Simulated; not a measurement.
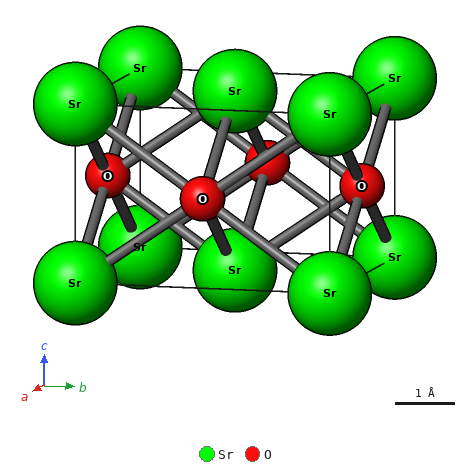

*The structure (ball-and-stick view of the cell 2 times as large as that of the calculation, set on its symmetry axes, seen slightly off an axis).*

Near neighbours in the crystal (not all of them lie inside the picture): Sr has 8 O at 2.64 to 2.74 Å; O has 8 Sr at 2.64 to 2.74 Å.

**SrO: band-structure calculation**

SrO (Cmmm, 2 atoms in the cell), computed with DFT, PBE, plane waves, PAW, no spin polarisation.

The structure was built on a prototype by a generator. The geometry comes from this level: r2SCAN (a point of a series of strains). It belongs to a series of runs on one base structure; here: shear_xy strain -5.8%.

Log:
```
scf.n_extra_bands = 4 over 8 filled bands (N_el = 16.0): the run solves 12 bands
Engine: dft, x86_64-unknown-linux-gnu
Pseudopotentials: kind: paw
Pseudopotential: Sr, paw, valence charge 10, recommended cutoff 420 eV (normal), Sr.paw
Pseudopotential: O, paw, valence charge 6, recommended cutoff 420 eV (normal), O.paw
Functional definition: PBE
  parameter kappa = 0.804
  parameter beta = 0.06672455060314922
  exchange = pbe_x(kappa = kappa, mu = beta*pi^2/3)
  correlation = pbe_c(beta = beta)
Crystal: 2 atoms, lattice volume = 29.849 Å³
Basis set: ecut = 420 eV, 591 PW (Γ), exchange–correlation on 48×48×48 points (8 copies of the dense FFT grid, shifted against one another)
Bands: 12, of which v1, the nominal top of the filled ones, is band 8 counted from 1 (7 counted from 0)
Symmetry: 8 space group operations
Space group: Cmmm (ITA 65), of the structure as read, at distance tolerance 3.1e-5 Å
k-points: 105 of 512
Non-local potential: Sr, projectors of the file, l = 0: 3, l = 1: 2, l = 2: 2
Non-local potential: O, projectors of the file, l = 0: 2, l = 1: 2, l = 2: 1
PAW form: soft (Blöchl's): semilocal exchange-correlation on the pseudo side does not see the compensation charge
PAW one-centre angular grid: Sr, 110 points (default); XC on 64 Gauss nodes
PAW one-centre angular grid: O, 110 points (default); XC on 64 Gauss nodes
Initial density: superposition of atomic densities (neutral atoms: chi_scale 0, normalization atom), corrected by the library's trained network
Initial wavefunctions: pseudopotential atomic-orbital guess
Functional: x = pbe(κ = 0.804, μ = 0.2195149727645171), c = pbe(β = 0.06672455060314922)
SCF iter   1: F=—  HF=-4113.794314 eV  |F-HF|=—  |Δ(HF+E_count)|=         —  Δρ=3.36e-3  dr2=4.76e-3  ethr=1.77e-3  ⟨swp⟩=9.7  Hψ=10085  notcnv=0
preconditioner: auto → none  [insulator: Δε(μ)=2.886 eV  Ē_g=16.390 eV  σ=0.020 eV  W_gap=1.00  n_scr=6 (ndim 8)  ℏωp=25.4 eV  f_vac=0.000  D(μ)=0.00/eV (n_scr^D=0)  ε∞_Penn≈3.4]
SCF iter   2: F=—  HF=-4113.794295 eV  |F-HF|=—  |Δ(HF+E_count)|=   1.81e-5  Δρ=9.72e-4  dr2=1.48e-4  ethr=2.97e-5  ⟨swp⟩=2.3  Hψ=3035  notcnv=0
SCF iter   3: F=—  HF=-4113.794341 eV  |F-HF|=—  |Δ(HF+E_count)|=   4.60e-5  Δρ=3.49e-4  dr2=1.96e-5  ethr=9.25e-7  ⟨swp⟩=2.2  Hψ=1827  notcnv=0
SCF iter   4: F=—  HF=-4113.794349 eV  |F-HF|=—  |Δ(HF+E_count)|=   7.24e-6  Δρ=5.26e-5  dr2=4.37e-7  ethr=1.23e-7  ⟨swp⟩=2.6  Hψ=1966  notcnv=0
iter 5 did not close the SCF: its close was put off for the readings that it lacked (scf_convergence_deferred on its scf_iter line)
SCF iter   5: F=-4113.794350 eV  HF=-4113.794350 eV  |F-HF|=8.75e-9  |Δ(HF+E_count)|=   8.65e-7  Δρ=7.01e-6  dr2=6.30e-9  ethr=2.73e-9  ⟨swp⟩=2.3  Hψ=1997  notcnv=0
SCF iter   6: F=-4113.794350 eV  HF=-4113.794350 eV  |F-HF|=1.36e-10  |Δ(HF+E_count)|=   1.07e-8  Δρ=7.61e-7  dr2=1.75e-10  ethr=3.94e-11  ⟨swp⟩=6.4  Hψ=7437  notcnv=0
SCF 1 converged in 6 iterations: F = -4113.794350 eV  dr2 = 1.75e-10
  greatest PAW one-centre occupation: 0.987 electrons in one spin orbital (limit 2), on the Sr atom at site 0 (counted from 0), in its partial waves of l = 0
```

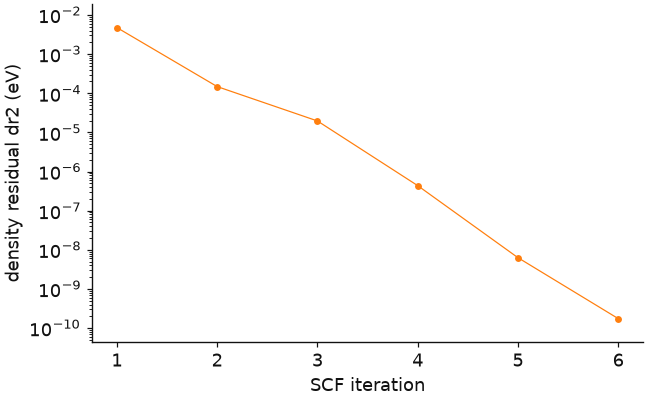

*Convergence of the self-consistent field: density residual dr2 against the SCF iteration.*

The residual falls at every step.

```
NSCF: frozen V_eff on 4 k-points
SCF converged after 6 iterations
Free energy (F): -4113.794350 eV
Harris-Foulkes:  -4113.794350 eV  (|F-HF|=1.36e-10)
Internal energy: -4113.794350 eV  (E = F + TS)
E sigma→0 (E₀):  -4113.794350 eV
Fermi energy:    11.694383 eV
--- Per-component energies (eV) ---
  E_band       = -33.917004
  E_kinetic    = 423.320420
  E_local      = -761.120561  (includes V_loc(G=0)·N_el)
  E_nonlocal   = 249.930675
  E_hartree    = 194.709661
  E_xc         = -249.701037
  E_vxc        = -259.678319  (∫ρ·V_xc dr)
  E_paw        = -2852.283858  (= ΣΔE_a)
  E_vpaw       = -75.791161  (= ΣTr[D̂ρ^β])
  E_aug_tail   = 0.002394  (compensation charges beyond the density's cutoff)
  E_ewald      = -1118.652044
  E_smearing   = -0.000000  (= −TS)
  E_closure    = 0.000000  (closes the sum)
  Σ components = -4113.794350   (vs F -4113.794350, Δ=0.00e0)
--- Forces (eV/Å), atoms counted from 1 ---
  atom   1  Sr     0.00000000     0.00000000     0.00000000
  atom   2  O      0.00000000     0.00000000     0.00000000
  max |Σ_I F_I| component: 1.97e-31 eV/Å
--- Stress (GPa, compression-positive) ---
        3.184110       0.044595       0.000000
        0.044595       3.184110       0.000000
        0.000000       0.000000       3.169377
  P = ⅓ Tr σ = 3.1792 GPa (31.792 kbar)
--- Band table (eV; the first three rows and the last of 105) ---
  k-point 0: bands = ["-23.4859", "-5.3957", "-4.6918", "-4.6724", "-4.6591", "10.2071", "10.2218", "10.2392", "13.0928", "13.1213", "14.9962", "20.8262"]
  k-point 1: bands = ["-23.4537", "-5.8854", "-4.6597", "-4.6314", "-4.3459", "9.6022", "10.1228", "10.1598", "13.2587", "13.8354", "15.6583", "20.6343"]
  k-point 2: bands = ["-23.3747", "-6.6453", "-4.5809", "-4.5634", "-3.9466", "8.5063", "9.8384", "10.0363", "13.6256", "15.5453", "17.1790", "19.9378"]
  k-point 104: bands = ["-22.8644", "-5.8714", "-5.8354", "-5.6828", "-4.6305", "7.3080", "7.3391", "7.3728", "18.2940", "18.6659", "19.0680", "23.3274"]
```

File bands.tsv:
```
# k_distance	band_0	band_1	band_2	band_3	band_4	band_5	band_6	band_7	band_8	band_9	band_10	band_11
# fermi_ev = 11.694383
# lock_threshold_ev = 1e-6
# [0, 0, 0] at k_distance = 0.000000
# [0, 0.5, 0] at k_distance = 1.013742
# [0.5, 0.5, 0] at k_distance = 2.027484
# [0.5, 0.5, 0.5] at k_distance = 3.039965
# levels_relative_to = fermi_ev
# free_energy_ev = -4113.794350
# largest_residual_norms_ev = 1.143e-3 1.062e-3 8.395e-4 9.661e-4 5.938e-4 7.141e-4 1.062e-3 1.495e-3 1.002e-3 1.103e-3 2.100e-3 1.307e-3
0.000000	-35.180278	-17.090071	-16.386198	-16.366743	-16.353510	-1.487300	-1.472626	-1.455170	1.398453	1.426883	3.301864	9.131859
1.013742	-34.953855	-19.163063	-16.204910	-16.156326	-15.216667	-4.365650	-2.081245	-2.072516	2.590396	5.960340	7.988713	8.109544
2.027484	-34.751169	-17.902066	-17.721109	-16.752194	-15.997808	-2.723193	-2.510199	-1.421428	2.748173	3.327873	6.087764	6.390030
3.039965	-34.558809	-17.565755	-17.529784	-17.377138	-16.324873	-4.386347	-4.355273	-4.321615	6.599614	6.971494	7.373604	11.632989
```

File v_z.tsv:
```
# z_ang	v_es[eV]	v_tot[eV]
# format = dft-planar-average/11
# xc	pbe
# density_cutoff_ev	1680
# datasets	Sr=:simpson_from_first_knot:soft	O=:simpson_from_first_knot:soft
# lattice	3.102865069	-0.089362514	0.000000000
# lattice	-0.089362514	3.102865069	0.000000000
# lattice	0.000000000	0.000000000	3.102865069
# sites	2
# site	38	0.000000000	0.000000000	0.000000000
# site	8	1.506751278	1.506751278	1.551432535
0.000000	-1.206951e1	-2.429716e1
0.129286	-1.103263e1	-2.307997e1
0.258572	-8.116524e0	-1.984522e1
0.387858	-3.945023e0	-1.531134e1
0.517144	6.317422e-1	-1.033786e1
0.646430	4.696408e0	-5.913155e0
0.775716	7.715626e0	-2.616975e0
0.905002	9.186533e0	-1.043141e0
1.034288	9.213963e0	-1.054615e0
1.163574	8.753819e0	-1.704038e0
1.292860	8.156473e0	-2.445693e0
1.422146	7.622573e0	-3.150938e0
1.551433	7.412109e0	-3.525504e0
1.680719	7.622573e0	-3.150938e0
1.810005	8.156473e0	-2.445693e0
1.939291	8.753819e0	-1.704038e0
2.068577	9.213963e0	-1.054615e0
2.197863	9.186533e0	-1.043141e0
2.327149	7.715626e0	-2.616975e0
2.456435	4.696408e0	-5.913155e0
2.585721	6.317422e-1	-1.033786e1
2.715007	-3.945023e0	-1.531134e1
2.844293	-8.116524e0	-1.984522e1
2.973579	-1.103263e1	-2.307997e1
```

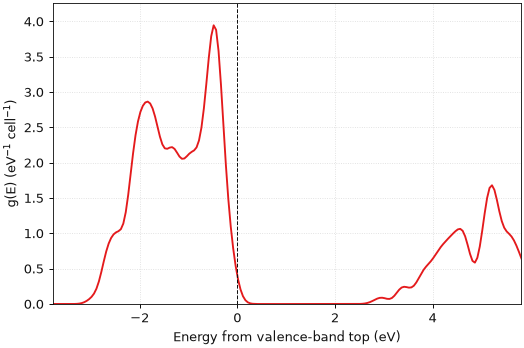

*Density of states (the curve is built from the levels of the k mesh with Gaussians 0.3 eV wide, which also blur the band edges), with energies from the valence-band top.*

There is a gap of 2.82 eV on the k-point mesh. Small ripples come from the finite k-point mesh.

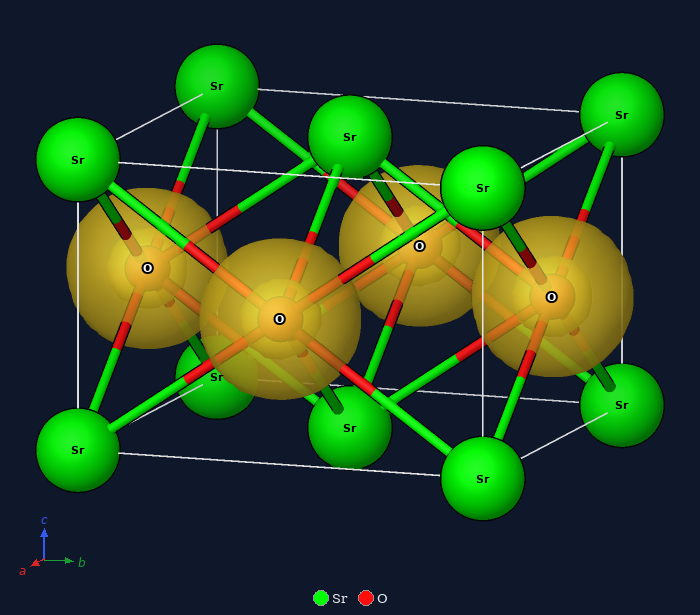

*Isosurface of the electron localisation function at 0.75 (yellow), seen slightly off an axis. Core shells and regions of very low density are left out. Sticks mark near contacts. The outline is the cell set on symmetry axes.*

Sr–O (2.74 Å): the ELF is about 0.10 at the midpoint (a largely ionic contact). The fields are those of the smooth PAW valence density.

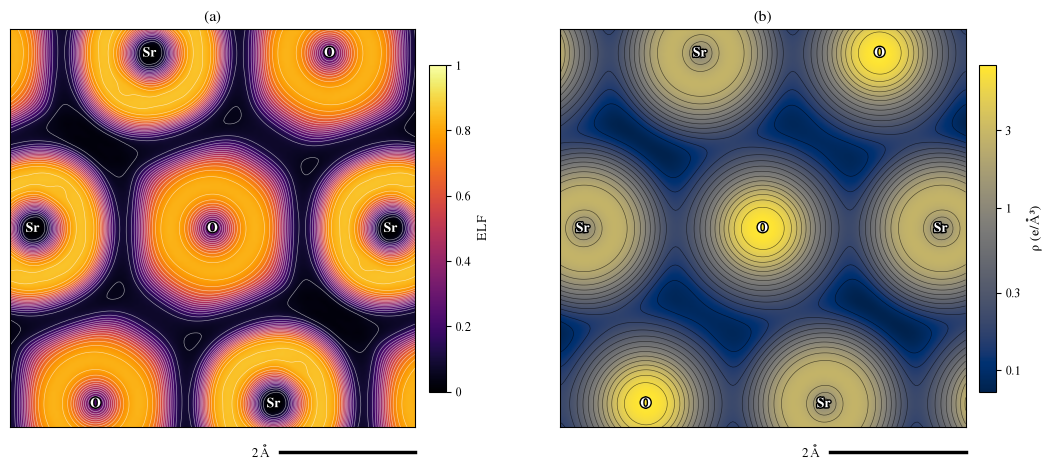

*(a) ELF; (b) valence electron density on the (111) plane of the conventional cell.*

Atoms in the plane: Sr and O. Sr–O (2.64 Å): ρ at the midpoint is about 0.21 e/Å³; the ELF is about 0.10 at the midpoint, which marks ionic bonding with no shared pair. Sr–O (2.74 Å): ρ at the midpoint is about 0.17 e/Å³; the ELF is about 0.10 at the midpoint, which marks ionic bonding with no shared pair. Away from the nuclei the density in this plane falls to 0.07 e/Å³ at its lowest. The strong features right at Sr lie inside the PAW spheres (semicore, d or f shells) and say nothing about bonding.

This output came from the following input.

Input file:
```yaml
crystal:
  lattice:
    - [3.1028650695, -0.089362514, 0.0]
    - [-0.089362514, 3.1028650695, 0.0]
    - [0.0, 0.0, 3.1028650695]
  atoms:
    - { symbol: Sr, position: [0.0, 0.0, 0.0] }
    - { symbol: O, position: [0.5, 0.5, 0.5] }
kpoints:
  mp_grid: { grid: [8, 8, 8] }
  band_path:
    path: [[0.0, 0.0, 0.0], [0.0, 0.5, 0.0], [0.5, 0.5, 0.0], [0.5, 0.5, 0.5]]
    npoints: 1
hamiltonian:
  xc: pbe
scf:
  occupations: { method: fermi_dirac, width: 0.02 }
  n_extra_bands: 4
output:
  forces: true
  stress: true
  eigenvalues: true
  write_density: true
  write_potential: true
  elf: true
  volumetric_format: npy
```

Launched with:
```bash
dft run input.yaml --threads 4 --pin off --max-ram 3686MiB --backend cpu --events-out ev --progress --plain --runs-dir out
```

Results in brief:

```csv
quantity,value
outcome,converged
space group (tolerance 0.01 Å),Cmmm (65)
electrons treated,16
free energy,−4113.7943 eV
Fermi energy,11.694 eV
gap on the k-point mesh,2.82 eV
pressure,3.18 GPa
largest force (length of the vector),under 0.001 eV/Å
hardware,"4 threads of an x86-64 CPU, shared host"
wall time,1.9 s (CPU time 4.6 s)
peak memory,0.34 GiB
```
